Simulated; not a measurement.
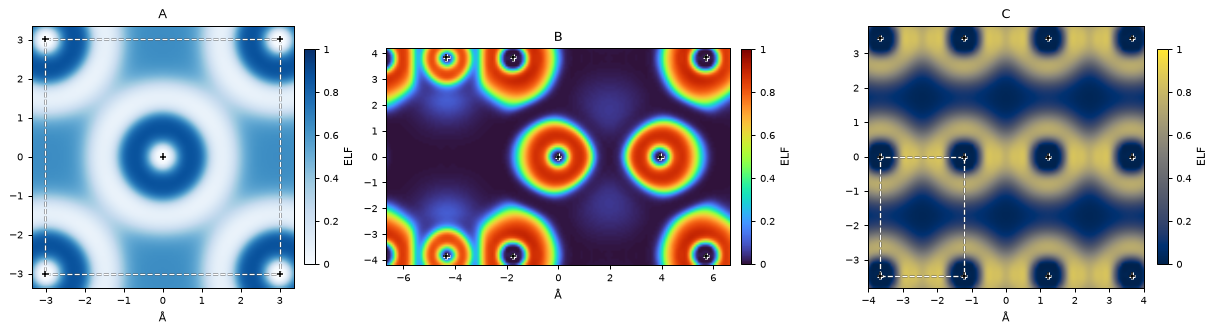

The electron localisation function of 3 systems, each on a plane through atoms (crosses mark nuclei in the plane).

Theory: DFT PBE, scalar-relativistic, plane waves, PAW.

System 1: Rb2ZrBr6, the (110) plane of the conventional cell. Space group P4/mmm; a structure generated by program, which may or may not match a known phase.

System 2: P, the (101) plane of the conventional cell. Space group Pm-3m; a structure generated by program, which may or may not match a known phase; computed without spin polarisation.

```xyz
1
Lattice="2.4447 0.0000 0.0000 0.0000 2.4447 0.0000 0.0000 0.0000 2.4447" Properties=species:S:1:pos:R:3 pbc="T T T"
P     0.0000    0.0000    0.0000
```

System 3: Sr, the (001) plane of the standardised cell. Space group I4/mmm; a structure generated by program, which may or may not match a known phase.

```
CELL_PARAMETERS angstrom
4.25423 -4.25423 0.00000
4.25423 4.25423 0.00000
0.00000 0.00000 6.04036
ATOMIC_POSITIONS crystal
Sr 0.50000 0.00000 0.00000
Sr 0.00000 0.00000 0.50000
Sr 0.00000 0.50000 0.00000
Sr 0.50000 0.50000 0.50000
```

**Match each panel to its system.**

Panel A is system 3, Sr: the plane holds Sr. Sr–Sr (4.25 Å): the ELF is about 0.30 at the midpoint (no shared electron pair shows on this line). Panel B is system 1, Rb2ZrBr6: the plane holds Rb, Zr and Br. Zr–Br (2.57 Å): the ELF is about 0.45 at the midpoint. Panel C is system 2, P: the plane holds P. P–P (2.44 Å): the ELF peaks at about 0.85 between the atoms.

Wall-clock times: PBE single point, 83 s; PBE cell relaxation (2 runs), 24 s to 10 min each. They ran on one thread of Intel Xeon at 2.5 GHz (Skylake/Cascade Lake). Launch command: `dft run input.yaml --threads 1 --pin off --max-ram 2560MiB --backend cpu --events-out ev --progress --plain --runs-dir out`. This isn't a like-for-like benchmark. The hosts were shared, and the program was a development build.
